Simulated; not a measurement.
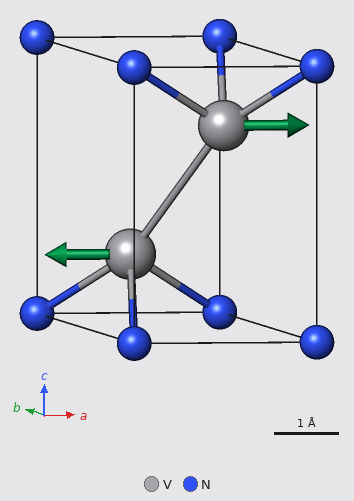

The lowest optical mode of crystalline V2N (a generated structure), space group P-3m1 (No. 164), at the zone centre. The green arrows give the relative displacements of the atoms. The picture is a ball-and-stick view of the cell of the calculation, seen from a free direction.

Level of theory: DFT PBE, scalar-relativistic, plane waves, PAW. Settings: plane-wave cutoff 420 eV; k-point mesh 18 × 18 × 10; occupations fermi dirac; smearing width 0.15 eV; no spin polarisation.

The frequencies depend somewhat on the k-mesh and the smearing.

Is this crystal at a minimum with respect to the drawn distortion?

Answer. Yes: this softest mode has a real frequency, and so have all others here. That speaks for this wave vector alone: the rest of the zone wasn't checked in this run. This is the E_g mode (doubly degenerate; one member of the set is drawn) at 26.4 meV, the lowest optical level, Raman-active by symmetry. The N atoms stay at rest; all motion is along a; atoms of one kind move against one another, with no net shift of their sublattice.

The PBE phonon run behind this took 13 min (wall time) on one thread of Intel Xeon at 2.5 GHz (Skylake/Cascade Lake), with a peak memory of 1.7 GiB. Command: `dft run input.yaml --threads 1 --pin off --max-ram 2560MiB --backend cpu --events-out ev --progress --plain --runs-dir out`. The host was shared, so the time is rough. The program was a development build.
